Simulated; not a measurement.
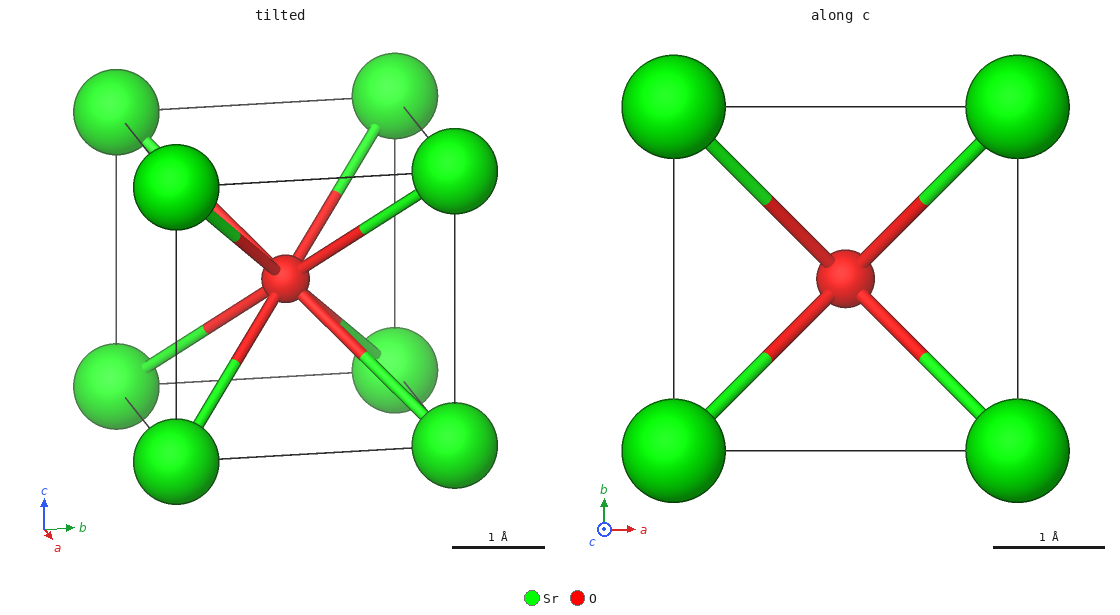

The figure gives a ball-and-stick picture of the atoms, viewed slightly off an axis and along the c axis. The box is the conventional unit cell; atoms on or close to its faces, edges and corners are drawn wherever they repeat.

SrO, caesium chloride (CsCl, B2) type, space group Pm-3m (No. 221), a = 3.103 Å, b = 3.103 Å, c = 3.103 Å, α = 90.00°, β = 90.00°, γ = 90.00°. Starting structure: a structure type filled with these elements by a generator (whether the compound takes this form wasn't checked). Earlier steps of the study may have refined or changed the cell and positions. The program was used for an electronic-structure calculation on it.

This one geometry was computed with an electronic-structure code (DFT, plane waves, PAW) at six levels of theory: PBE, PBE with spin-orbit coupling, HSE06, dielectric-dependent PBE0 (fraction 1/eps_inf of PBE), r2SCANh and PBE0. It was relaxed beforehand with r2SCAN.

### Which level gives the highest pressure at this volume, and what does that say about its equilibrium volume?

Highest: PBE (2.8 GPa) and PBE with spin-orbit coupling (2.8 GPa), which points to the largest equilibrium volume. Lowest, with the smallest volume: HSE06 (-0.3 GPa), r2SCANh (-0.7 GPa) and PBE0 (-0.3 GPa). Levels within 0.5 GPa of each other can't be told apart.

### How does the band gap change with the level of theory?

PBE: a gap of 2.80 eV, indirect; PBE with spin-orbit coupling: a gap of 2.81 eV, indirect; r2SCANh: a gap of 4.14 eV, indirect; HSE06: a gap of 4.33 eV, indirect; dielectric-dependent PBE0 (fraction 1/eps_inf of PBE): a gap of 4.82 eV, indirect; PBE0: a gap of 5.06 eV, indirect.

### Collect the results in a table.

| level | cutoff (eV) | k-mesh of the run's cell | gap (eV) | pressure (GPa) |
| --- | --- | --- | --- | --- |
| PBE | 420 | 8×8×8 | 2.80 | 2.8 |
| PBE with spin-orbit coupling | 420 | 8×8×8 | 2.81 | 2.8 |
| HSE06 | 420 | 6×6×6 | 4.33 | -0.3 |
| dielectric-dependent PBE0 (fraction 1/eps_inf of PBE) | 420 | 6×6×6 | 4.82 | 0.0 |
| r2SCANh | 500 | 6×6×6 | 4.14 | -0.7 |
| PBE0 | 420 | 6×6×6 | 5.06 | -0.3 |

Gaps are taken on the k-mesh, the band path or extra points of each run.

Run times: 6 timed runs behind this (inputs of 2 atoms) needed 0.78 to 25 s of wall time each (median 14 s), on 2 threads of Arm Neoverse V2. Of these: PBE band structure, 0.78 s; HSE06 single point, 14 s; PBE0 single point, 15 s; r2SCANh single point, 25 s. Launch command: `dft run input.yaml --threads 2 --pin off --max-ram 2211MiB --backend cpu --events-out ev --progress --plain --runs-dir out`. This isn't a like-for-like benchmark. The hosts were shared, so the times are rough. The program was a development build.
